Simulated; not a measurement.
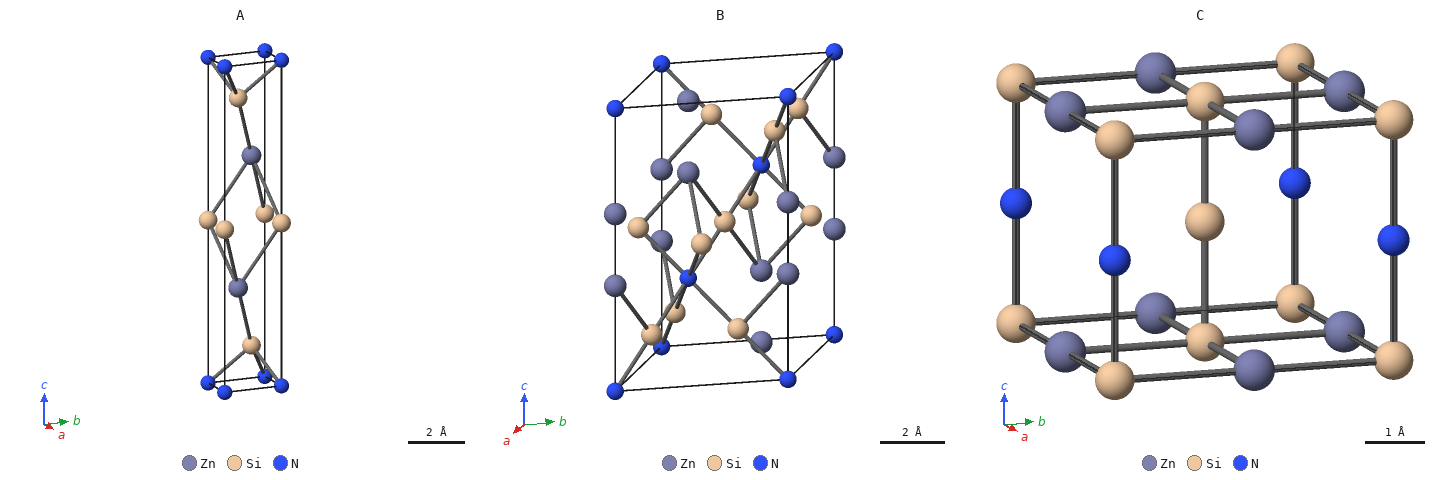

Three structures of Zn$_{2}$Si$_{3}$N, each relaxed to rest (conventional cells in solid outline, small ones repeated, each panel with its own scale). Method: DFT PBE, scalar-relativistic, plane waves, PAW, without spin polarisation.

Give the type and space group of each panel.

A: 6 atoms a cell on a primitive hexagonal lattice, P-3m1; B: 18 atoms a cell on a rhombohedral (trigonal R) lattice, R-3m; C: 6 atoms a cell on a primitive tetragonal lattice, P4/mmm.

Which of these is lowest in energy, and how far above it do the others lie?

A, then B (+250 meV/atom) and C (+678 meV/atom), energies at zero smearing.

Collect the results in a table.

| panel | structure | E − E(lowest) (meV/atom) | volume (Å³/atom) | gap (eV) |
| --- | --- | --- | --- | --- |
| A | P-3m1 | 0 | 13.2 | metal |
| B | R-3m | 250 | 13.9 | metal |
| C | P4/mmm | 678 | 18.0 | metal |

Some of these may be structure types tried for this composition rather than known phases, and the most stable form need not be among them. Gaps are taken on the k-mesh, the band path or extra points of each run.

Run times: 3 timed runs behind this (PBE cell relaxation; inputs of 6 atoms) took 3.9 to 7.1 min of wall time each, on one thread of AMD EPYC 7571. Launch command: `dft run input.yaml --threads 1 --pin off --max-ram 2560MiB --backend cpu --events-out ev --progress --plain --runs-dir out`. The hosts were shared, and the program was a development build.
